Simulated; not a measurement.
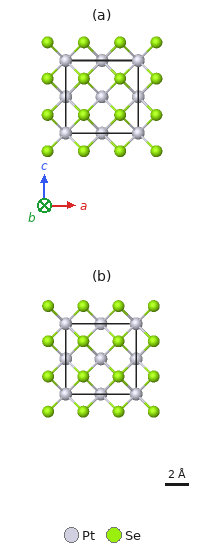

The structure of crystalline PtSe₂ (built on the fluorite type) before (top) and after (bottom) a relaxation, at one scale.

Style: ball-and-stick. Shown: the conventional cell (4 times the calculation's cell), along the b axis. Lengths and directions refer to the drawn axes.

Method: DFT, PBE, plane waves, PAW.

Input file:
```yaml
crystal:
  lattice:
    - [0.0, 3.2424385794, 3.2424385794]
    - [3.2424385794, 0.0, 3.2424385794]
    - [3.2424385794, 3.2424385794, 0.0]
  atoms:
    - { symbol: Pt, position: [0.0, 0.0, 0.0] }
    - { symbol: Se, position: [0.25, 0.25, 0.25] }
    - { symbol: Se, position: [0.75, 0.75, 0.75] }
kpoints:
  mp_grid: { grid: [6, 6, 6] }
hamiltonian:
  xc: pbe
scf:
  occupations: { method: fermi_dirac, width: 0.02 }
relax:
  f_tol: 0.005
  cell: {}
```

Command:
```bash
dft run input.yaml --threads 2 --pin off --max-ram 2211MiB --backend cpu --events-out ev --progress --plain --runs-dir out
```

Question: Describe what moved and what it gained.

Answer: After 4 accepted moves (5 points after the start) the energy has fallen by 52.5 meV per atom. All forces vanish by symmetry, so only the cell relaxes. The pressure goes from −7.82 to 0.01 GPa. At 1 point the geometry stayed and the basis and grid were re-selected for the new cell (energy shift of 0.4 meV per atom at most each time). No atom moves by more than 0.005 Å relative to the cell. The drawn cell changes as follows: a = b = c 6.485 → 6.292 Å (−3.0 %); the volume changes by −8.7 %. Near-neighbour distances that change, for instance: Pt1–Se2 2.808 → 2.724 Å. The space group stays Fm-3m (No. 225).

Timing: the PBE relaxation behind this (3 atoms in its input) took 6.2 s (wall time) on 2 threads of Arm Neoverse V1, with a peak memory of 0.35 GiB. The host was shared, so the time is rough. The program was a development build.
